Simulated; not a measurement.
Co (Fm-3m, No. 225): the geometry given to an electronic-structure calculation, possibly off equilibrium; the starting structure was generated, so it need not be a known form of this composition.

```cif
data_structure
_symmetry_space_group_name_H-M 'Fm-3m'
_symmetry_Int_Tables_number 225
_cell_length_a 3.5201
_cell_length_b 3.5201
_cell_length_c 3.5201
_cell_angle_alpha 90.000
_cell_angle_beta 90.000
_cell_angle_gamma 90.000
_cell_volume 43.62
loop_
_atom_site_label
_atom_site_type_symbol
_atom_site_symmetry_multiplicity
_atom_site_Wyckoff_symbol
_atom_site_fract_x
_atom_site_fract_y
_atom_site_fract_z
_atom_site_occupancy
Co1 Co 4 a 0.00000 0.00000 0.00000 1
```

Q: What will a dark-field STEM-like image along [001] show? Simulated incoherent Z contrast: every atom adds Z^1.6 spread by a probe of 1.07 Å full width; channelling and multiple scattering are left out. The display is stretched by a gamma of 0.8; percentages refer to the linear signal.

A: The columns repeat on a square net with a repeat of 1.76 Å (plane group p4mm). All columns are alike (Co). The shortest distance between visible columns is 1.76 Å in projection. Along the beam the structure repeats every 3.52 Å (by the cell; the image doesn't show it).

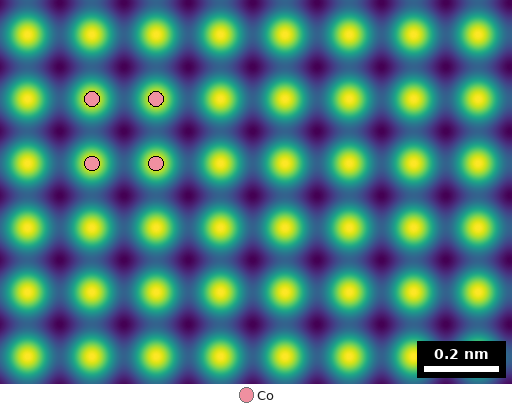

The simulated image, with the columns of the model marked in one corner.

The PBE single point behind this took 7.6 s of wall time on 2 threads (processor not recorded). The program was a development build.
